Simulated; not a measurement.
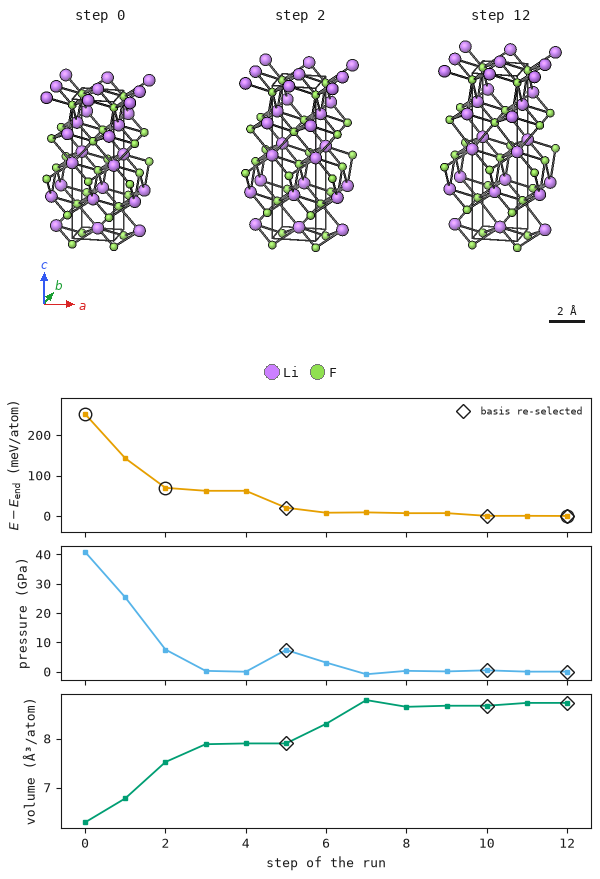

Frames of a relaxation of solid LiF (a generated structure, set up in I4_1md) (coarse preliminary run), marked on the history of the run. The picture is a ball-and-stick view of the conventional cell (2 times the calculation's cell), seen slightly off an axis. Lengths and directions refer to the drawn axes.

Theory: DFT PBE, scalar-relativistic, plane waves, PAW.

Input
```yaml
crystal:
  lattice:
    - [-1.22941121, 1.22941121, 4.16013077]
    - [1.22941121, -1.22941121, 4.16013077]
    - [1.22941121, 1.22941121, -4.16013077]
  atoms:
    - { symbol: Li, position: [0.542, 0.542, 0.0] }
    - { symbol: Li, position: [0.292, 0.792, 0.5] }
    - { symbol: F, position: [0.958, 0.958, 0.0] }
    - { symbol: F, position: [0.708, 0.208, 0.5] }
basis:
  ecutwfc: 420
kpoints:
  mp_grid: { grid: [10, 10, 10] }
hamiltonian:
  xc: pbe
scf:
  occupations: { method: gaussian, width: 0.1 }
  lower_state_search: "off"
output:
  forces: true
  stress: true
  eigenvalues: true
relax:
  adjacent_minimum: "off"
  f_tol: 0.04
  max_steps: 70
  cell: { stress_tol: 0.4 }
```

Run as
```bash
dft run input.yaml --threads 1 --pin off --max-ram 2560MiB --backend cpu --events-out ev --progress --plain --runs-dir out
```

Q: Describe the path.

A: The largest moves relative to the cell, 0.018 Å, are those of Li1, Li2, F3 and F4. Li1 goes along −c. By element the largest moves are Li 0.018 Å, F 0.018 Å. Cell: a = b 2.459 → 2.659 Å (+8.1 %), c 8.320 → 9.877 Å (+18.7 %). Volume +38.8 %. Some distances before and after: Li1–Li2 2.416 → 2.805 Å, Li1–F4 1.849 → 2.139 Å, Li1–Li1 2.459 → 2.659 Å, Li1–F3 1.874 → 2.041 Å. Among the angles between lasting bonds that change: F4–Li1–F4 83.3° → 76.9°, Li1–F4–Li1 83.3° → 76.9°, Li1–F4–Li2 80.9° → 84.3°. The space group stays I4_1md (No. 109). Over 9 accepted moves (12 points after the start) the energy falls by 252 meV per atom. The largest force component goes from 0.079 to 0.0011 eV/Å. Pressure: 40.86 GPa at the start and 0.04 GPa at the end. At 3 points the geometry stayed and the basis and grid were re-selected for the new cell (energy shift of 41.8 meV per atom at most each time). Energy changes below include the shifts from bases selected anew. From step 0 to 2: volume +19.6 %, energy −182 meV per atom. From step 2 to 12: Li and F atoms move most (0.03 Å), volume +16.1 %, energy −69.6 meV per atom.

| step | E − E(0), meV/atom | largest force component, eV/Å | pressure, GPa | volume, Å³/atom | note |
| --- | --- | --- | --- | --- | --- |
| 0 | 0.00 | 0.0794 | 40.86 | 6.288 |  |
| 1 | -109.49 | 0.0436 | 25.35 | 6.779 |  |
| 2 | -182.48 | 0.0453 | 7.56 | 7.522 |  |
| 3 | -189.86 | 0.0438 | 0.29 | 7.885 |  |
| 4 | -189.87 | 0.0379 | 0.00 | 7.901 |  |
| 5 | -231.63 | 0.0368 | 7.44 | 7.901 | same geometry, new basis |
| 6 | -244.08 | 0.0240 | 3.11 | 8.302 |  |
| 7 | -243.22 | 0.0033 | -0.86 | 8.787 |  |
| 8 | -245.22 | 0.0184 | 0.30 | 8.650 |  |
| 9 | -245.11 | 0.0093 | 0.10 | 8.672 |  |
| 10 | -251.85 | 0.0095 | 0.47 | 8.672 | same geometry, new basis |
| 11 | -251.77 | 0.0011 | 0.02 | 8.730 |  |
| 12 | -252.05 | 0.0011 | 0.04 | 8.730 | same geometry, new basis |

The PBE cell relaxation behind this (4 atoms in its input) took 50 s of wall time on one thread of Arm Neoverse V2, with a peak memory of 0.34 GiB. The host was shared with other jobs. The program was a development build.
